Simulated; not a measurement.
```
CELL_PARAMETERS angstrom
4.13686 0.00000 0.00000
0.00000 4.13686 0.00000
0.00000 0.00000 4.13686
ATOMIC_POSITIONS crystal
Ru 0.00000 0.00000 0.00000
Ru 0.50000 0.50000 0.00000
Ru 0.50000 0.00000 0.50000
Ru 0.00000 0.50000 0.50000
N 0.50000 0.00000 0.00000
N 0.00000 0.50000 0.00000
N 0.00000 0.00000 0.50000
N 0.50000 0.50000 0.50000
```

Space group Fm-3m; built by placing these elements on a known structure type; computed pressure about 27 GPa in this cell; the program warned that a starting moment wasn't kept.

These are results of DFT, PAW plane waves, LDA, spin-orbit, not measurements.

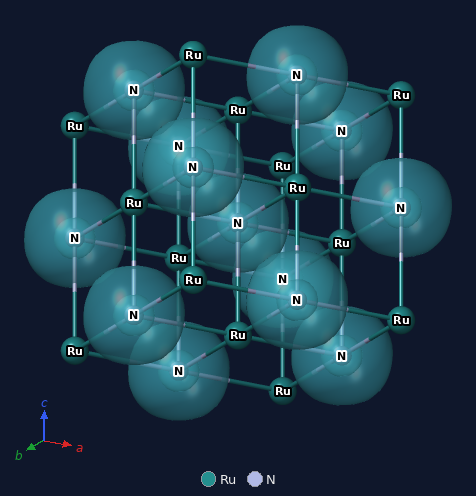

RuN. Isosurface of the electron localisation function at 0.55 (cyan), seen at an oblique angle. Core shells are left out. Sticks mark near contacts.

### Where are the electrons localised?

At this value the surface marks out four regions wrapped around N (the valence shell of each), counted in one cell of 8 atoms. Any copies at cell faces, edges or corners count once.

Values along some short contacts:
Ru–N (2.07 Å): the ELF peaks at about 0.80 in the valence shell of N, 0.6 Å from its nucleus, and is about 0.20 at the midpoint.

Timing: the run behind this (2 atoms in its input) took 60 s of wall time on 2 threads (processor not recorded). The program was a development build.
